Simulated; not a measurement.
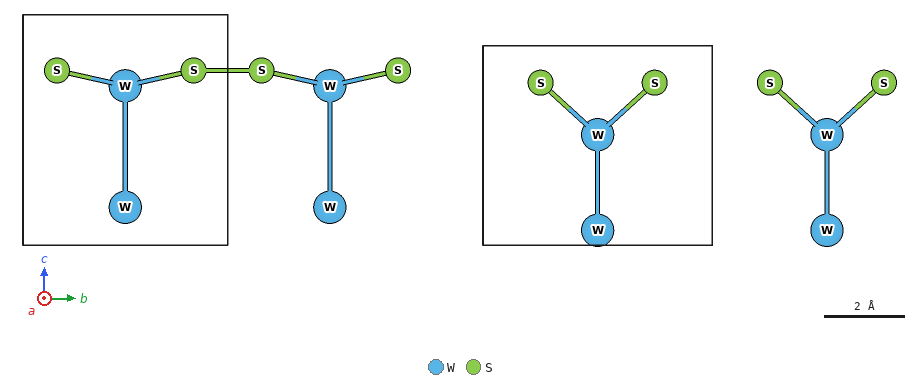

Two geometries of solid WS₂ (a generated structure, set up in P4mm) (coarse preliminary run), drawn at one scale. One is the start of a relaxation, the other its converged end. A ball-and-stick model of the cell of the calculation, repeated 1 × 2 × 1 with one cell outlined, seen along the a axis.

Method: DFT PBE, scalar-relativistic, plane waves, PAW. Set-up: plane-wave cutoff 420 eV; k-point mesh 4 × 4 × 4; occupations gaussian; smearing width 0.1 eV; collinear spin; cell and atoms relaxed; force threshold 0.04 eV/Å; at most 70 steps.

**Which one is relaxed?**

The right one is the relaxed one. The largest moves relative to the cell, 0.75 Å, are those of S atoms. By element the largest moves are S 0.75 Å, W 0.69 Å. The drawn cell changes as follows: a = b 5.154 → 5.778 Å (+12.1 %), c 5.814 → 5.031 Å (−13.5 %); the volume changes by +8.7 %. Some distances before and after: S–S 2.423 → 4.106 Å, S–S 1.713 → 2.903 Å, S–W 3.393 → 2.419 Å, W–W 3.062 → 2.410 Å. Near contacts open: S–S (1.71 → 2.90 Å). Bond angles that change, for instance: S–W–S 161.9° → 114.4°, W–W–S 99.0° → 122.8°, W–W–S 81.0° → 57.2°. The space group (tolerance 0.01 Å) goes from P4mm (No. 99) to P4/mmm (No. 123). Over 12 accepted moves (13 points after the start) the energy falls by 15.856 eV per cell of the calculation. Largest force component: 15 eV/Å at the start, 0.011 eV/Å at the end. Pressure: 27.79 GPa at the start and 0.06 GPa at the end. The SCF was repeated once at an unchanged geometry on a basis and grid sized afresh for the cell, which shifted the energy by 7.4 meV per cell of the calculation at most. Cost: 6.1 min on 1 thread of Intel(R) Xeon(R) Platinum 8259CL CPU @ 2.50GHz (Skylake/Cascade Lake) (shared host), peak memory 0.56 GiB.
